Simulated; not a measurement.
# AlGaN₂: one change and its effect

System: AlGaN₂ (4 atoms in the cell).
Method of run 1: DFT, PBE, plane waves, PAW, no spin polarisation.

The structure was built on a prototype by a generator; it need not be a known phase. The geometry comes from this level: r2SCAN. Text and figures count atoms from 1; the logs count them from 0 in places.

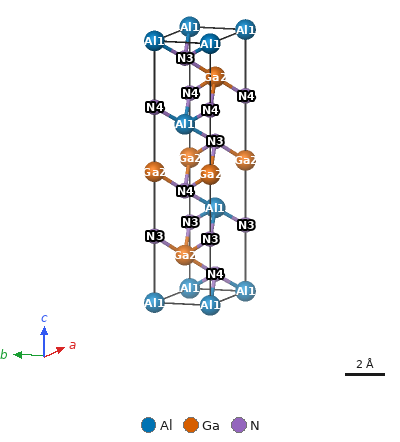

Fig. 1: The input geometry (ball-and-stick view of the cell 3 times as large as that of the calculation, set on its symmetry axes, seen at an oblique angle; atoms are numbered from 1 in the order of the input). Near neighbours in the crystal (not all of them lie inside the picture): Al has 6 N at 2.04 Å; Ga has 6 N at 2.09 Å; N has 3 Al at 2.04 Å and 3 Ga at 2.09 Å.

**The input, run 1**
```yaml
crystal:
  lattice:
    - [1.4602772576, 0.8430914677, 4.7706944247]
    - [-1.4602772576, 0.8430914677, 4.7706944247]
    - [0.0, -1.6861829355, 4.7706944247]
  atoms:
    - { symbol: Al, position: [1.0, 0.0, 0.0] }
    - { symbol: Ga, position: [0.5, 0.5, 0.5] }
    - { symbol: "N", position: [0.2534012781, 0.2534012781, 0.2534012781] }
    - { symbol: "N", position: [0.7465987219, 0.7465987219, 0.7465987219] }
kpoints:
  mp_grid: { grid: [8, 8, 8] }
hamiltonian:
  xc: pbe
scf:
  occupations: { method: fixed }
  n_extra_bands: 5
output:
  forces: true
  stress: true
  eigenvalues: true
```

Command:
```bash
dft run input.yaml --threads 4 --pin off --max-ram 3686MiB --backend cpu --events-out ev --progress --plain --runs-dir out
```

Hardware: 4 threads of Arm Neoverse N1, 16 GiB of memory available, shared host.

**Output, shortened to warnings, some set-up lines, iterations and results (run 1)**
```
Basis set: ecut = 420 eV, 675 PW (Γ), FFT grids on a1−a3, a2−a3, a3, exchange–correlation on 40×40×72 points (8 copies of the dense FFT grid, shifted against one another)
Symmetry: 12 space group operations
k-points: 65 of 512
Initial density: superposition of atomic densities (neutral atoms: chi_scale 0, normalization atom), corrected by the library's trained network
[...]
SCF iter   1: F=—  HF=-5090.745349 eV  |F-HF|=—  |Δ(HF+E_count)|=         —  Δρ=1.72e-3  dr2=7.05e-4  ethr=1.77e-3  ⟨swp⟩=4.5  Hψ=4855  notcnv=0  defer=152
SCF iter   2: F=—  HF=-5090.745336 eV  |F-HF|=—  |Δ(HF+E_count)|=   1.26e-5  Δρ=8.87e-4  dr2=1.76e-4  ethr=2.71e-6  ⟨swp⟩=2.1  Hψ=2624  notcnv=0  defer=195
SCF iter   3: F=—  HF=-5090.745379 eV  |F-HF|=—  |Δ(HF+E_count)|=   4.30e-5  Δρ=4.70e-4  dr2=4.60e-5  ethr=6.77e-7  ⟨swp⟩=2.3  Hψ=1859  notcnv=0  defer=195
SCF iter   4: F=—  HF=-5090.745320 eV  |F-HF|=—  |Δ(HF+E_count)|=   5.88e-5  Δρ=3.27e-5  dr2=1.47e-7  ethr=1.77e-7  ⟨swp⟩=2.8  Hψ=1918  notcnv=0  defer=72
SCF iter   5: F=-5090.745320 eV  HF=-5090.745320 eV  |F-HF|=4.32e-9  |Δ(HF+E_count)|=   1.85e-9  Δρ=1.33e-5  dr2=4.07e-8  ethr=5.66e-10  ⟨swp⟩=2.0  Hψ=1929  notcnv=0  defer=72
SCF iter   6: F=-5090.745320 eV  HF=-5090.745320 eV  |F-HF|=2.93e-9  |Δ(HF+E_count)|=   2.67e-9  Δρ=5.26e-6  dr2=5.71e-9  ethr=1.56e-10  ⟨swp⟩=6.7  Hψ=6701  notcnv=0
SCF 1 converged in 6 iterations: F = -5090.745320 eV  dr2 = 5.71e-9
SCF converged after 6 iterations
Free energy (F): -5090.745320 eV
Harris-Foulkes:  -5090.745320 eV  (|F-HF|=2.93e-9)
Internal energy: -5090.745320 eV  (E = F + TS)
E sigma→0 (E₀):  -5090.745320 eV
Fermi energy:    12.282625 eV
--- Per-component energies (eV) ---
  E_band       = 81.397014
  E_kinetic    = 411.502185
  E_local      = -2216.308949  (includes V_loc(G=0)·N_el)
  E_nonlocal   = 531.994549
  E_hartree    = 1032.923624
  E_xc         = -231.814752
  E_vxc        = -244.121748  (∫ρ·V_xc dr)
  E_paw        = -2719.280817  (= ΣΔE_a)
  E_vpaw       = -467.514362  (= ΣTr[D̂ρ^β])
  E_aug_tail   = -0.000013  (compensation charges beyond the density's cutoff)
  E_ewald      = -1899.761148
  E_smearing   = -0.000000  (= −TS)
  E_closure    = -0.000000  (closes the sum)
  Σ components = -5090.745320   (vs F -5090.745320, Δ=0.00e0)
--- Forces (eV/Å), atoms counted from 1 ---
  atom   1  Al    -0.00000000     0.00000000     0.00000000
  atom   2  Ga     0.00000000    -0.00000000    -0.00000000
  atom   3  N     -0.00000000    -0.00000000     0.13026325
  atom   4  N      0.00000000     0.00000000    -0.13026325
  max |Σ_I F_I| component: 1.31e-31 eV/Å
--- Stress (GPa, compression-positive) ---
        7.344263       0.000000       0.000000
        0.000000       7.344263      -0.000000
        0.000000      -0.000000       7.396521
  P = ⅓ Tr σ = 7.3617 GPa (73.617 kbar)
```

Run 2 used a changed input.

**The two runs side by side**

```csv
quantity,run 1,run 2
outcome,converged,converged
free energy per atom (eV),−1272.6863,−1272.6623
gap on the mesh (eV),2.43,2.42
pressure (GPa),7.36,7.22
largest force (eV/Å),0.130,0.182
SCF iterations,6,6
irreducible k-points,65,13
plane waves at Γ,675,675
wall time (shared host),1.3 s,0.57 s
```

What was changed in the input?

The change (lines with − go, lines with + come):
```diff
-  mp_grid: { grid: [8, 8, 8] }
+  mp_grid: { grid: [4, 4, 4] }
```

The free energy of run 2 is 24.0 meV per atom higher, which measures how much it depends on this numerical setting. The largest force goes from 0.130 to 0.182 eV/Å. The number of SCF iterations is the same. The irreducible k-points go from 65 to 13.

**Output, shortened to warnings, some set-up lines, iterations and results (run 2)**
```
Basis set: ecut = 420 eV, 675 PW (Γ), FFT grids on a1−a3, a2−a3, a3, exchange–correlation on 40×40×72 points (8 copies of the dense FFT grid, shifted against one another)
Symmetry: 12 space group operations
k-points: 13 of 64
Initial density: superposition of atomic densities (neutral atoms: chi_scale 0, normalization atom), corrected by the library's trained network
[...]
SCF iter   1: F=—  HF=-5090.649785 eV  |F-HF|=—  |Δ(HF+E_count)|=         —  Δρ=2.85e-3  dr2=1.80e-3  ethr=1.77e-3  ⟨swp⟩=4.4  Hψ=969  notcnv=0  defer=31
SCF iter   2: F=—  HF=-5090.649416 eV  |F-HF|=—  |Δ(HF+E_count)|=   3.69e-4  Δρ=1.32e-3  dr2=2.55e-4  ethr=6.92e-6  ⟨swp⟩=2.0  Hψ=507  notcnv=0  defer=39
SCF iter   3: F=—  HF=-5090.649428 eV  |F-HF|=—  |Δ(HF+E_count)|=   1.23e-5  Δρ=5.92e-4  dr2=4.23e-5  ethr=9.83e-7  ⟨swp⟩=2.0  Hψ=303  notcnv=0  defer=29
SCF iter   4: F=—  HF=-5090.649372 eV  |F-HF|=—  |Δ(HF+E_count)|=   5.65e-5  Δρ=2.83e-4  dr2=1.29e-5  ethr=1.63e-7  ⟨swp⟩=2.5  Hψ=379  notcnv=0  defer=13
SCF iter   5: F=—  HF=-5090.649373 eV  |F-HF|=—  |Δ(HF+E_count)|=   1.62e-6  Δρ=6.15e-5  dr2=4.46e-7  ethr=4.96e-8  ⟨swp⟩=3.0  Hψ=399  notcnv=0  defer=13
SCF iter   6: F=-5090.649374 eV  HF=-5090.649374 eV  |F-HF|=1.07e-9  |Δ(HF+E_count)|=   2.59e-7  Δρ=7.96e-6  dr2=1.59e-8  ethr=3.85e-10  ⟨swp⟩=8.5  Hψ=1352  notcnv=0
SCF 1 converged in 6 iterations: F = -5090.649374 eV  dr2 = 1.59e-8
SCF converged after 6 iterations
Free energy (F): -5090.649374 eV
Harris-Foulkes:  -5090.649374 eV  (|F-HF|=1.07e-9)
Internal energy: -5090.649374 eV  (E = F + TS)
E sigma→0 (E₀):  -5090.649374 eV
Fermi energy:    12.294958 eV
--- Per-component energies (eV) ---
  E_band       = 81.687900
  E_kinetic    = 411.892606
  E_local      = -2216.719087  (includes V_loc(G=0)·N_el)
  E_nonlocal   = 531.952524
  E_hartree    = 1033.204261
  E_xc         = -231.772160
  E_vxc        = -244.075598  (∫ρ·V_xc dr)
  E_paw        = -2719.446359  (= ΣΔE_a)
  E_vpaw       = -467.767889  (= ΣTr[D̂ρ^β])
  E_aug_tail   = -0.000012  (compensation charges beyond the density's cutoff)
  E_ewald      = -1899.761148
  E_smearing   = -0.000000  (= −TS)
  E_closure    = 0.000000  (closes the sum)
  Σ components = -5090.649374   (vs F -5090.649374, Δ=0.00e0)
--- Forces (eV/Å), atoms counted from 1 ---
  atom   1  Al    -0.00000000     0.00000000    -0.00000000
  atom   2  Ga     0.00000000     0.00000000     0.00000000
  atom   3  N     -0.00000000    -0.00000000     0.18179120
  atom   4  N      0.00000000     0.00000000    -0.18179120
  max |Σ_I F_I| component: 5.25e-31 eV/Å
--- Stress (GPa, compression-positive) ---
        7.488743       0.000000       0.000000
        0.000000       7.488743       0.000000
        0.000000       0.000000       6.685091
  P = ⅓ Tr σ = 7.2209 GPa (72.209 kbar)
```

For run 1: The cell is under a pressure of 7.4 GPa at this level, so it is not at its volume of zero pressure. For run 2: The k-point mesh may be coarse for a cell of this size, so the results may not be converged.
